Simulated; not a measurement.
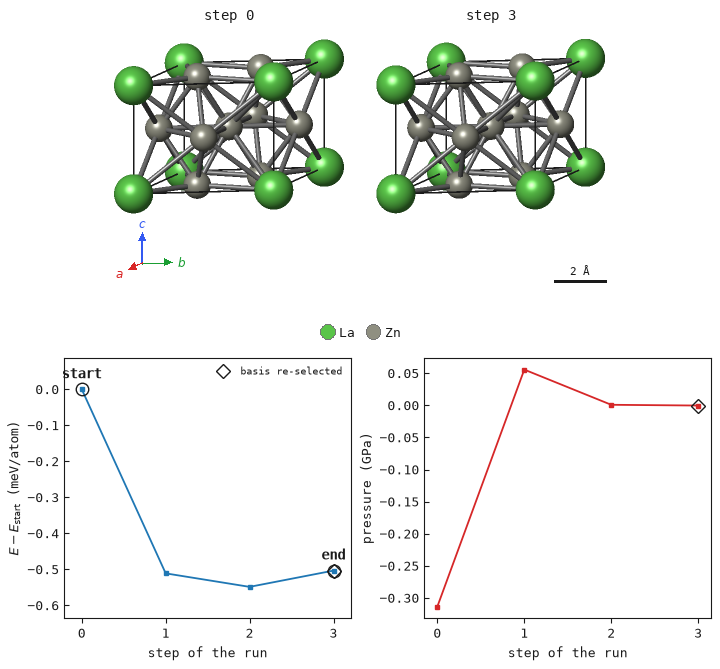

First and last geometry of a relaxation of crystalline LaZn5 (a generated structure, set up in P6/mmm), with the history of the run. The picture is a ball-and-stick view of the cell of the calculation, seen slightly off an axis.

Computed with DFT PBE, scalar-relativistic, plane waves, PAW. (plane-wave cutoff 420 eV; k-point mesh 9 × 9 × 8; occupations gaussian; smearing width 0.05 eV; no spin polarisation; cell and atoms relaxed; force threshold 0.005 eV/Å; at most 80 steps)

Q: What do the curves and the structures tell?

A: It converged. Over 2 accepted moves (3 points after the start) the energy falls by 0.5 meV per atom. All forces vanish by symmetry, so only the cell relaxes. The pressure goes from −0.31 to 0.00 GPa. At 1 point the geometry stayed and the basis and grid were re-selected for the new cell (energy shift of less than 0.05 meV per atom at most each time). No atom moves by more than 0.005 Å relative to the cell. The volume changes by −0.6 %, with a = b 5.495 → 5.463 Å (−0.6 %), c 4.253 → 4.279 Å (+0.6 %). Among the contacts that change: La–Zn 3.173 → 3.154 Å, Zn–Zn 2.748 → 2.732 Å, Zn–Zn 2.653 → 2.658 Å, La–Zn 3.475 → 3.470 Å. The space group stays P6/mmm (No. 191).

```csv
step,"E − E(0), meV/atom","pressure, GPa","volume, Å³/atom",note
0,0.00,-0.31,18.539,
1,-0.51,0.06,18.426,
2,-0.55,0.00,18.435,
3,-0.50,0.00,18.435,"same geometry, new basis"
```

Time and hardware: the PBE cell relaxation behind this (6 atoms in its input) needed 13 s of wall time on 8 threads of Arm Neoverse V1, with a peak memory of 0.74 GiB. Command: `dft run input.yaml --threads 8 --pin off --max-ram 14336MiB --backend cpu --events-out ev --progress --plain --runs-dir out`. The host was shared, so the time is rough. The program was a development build.
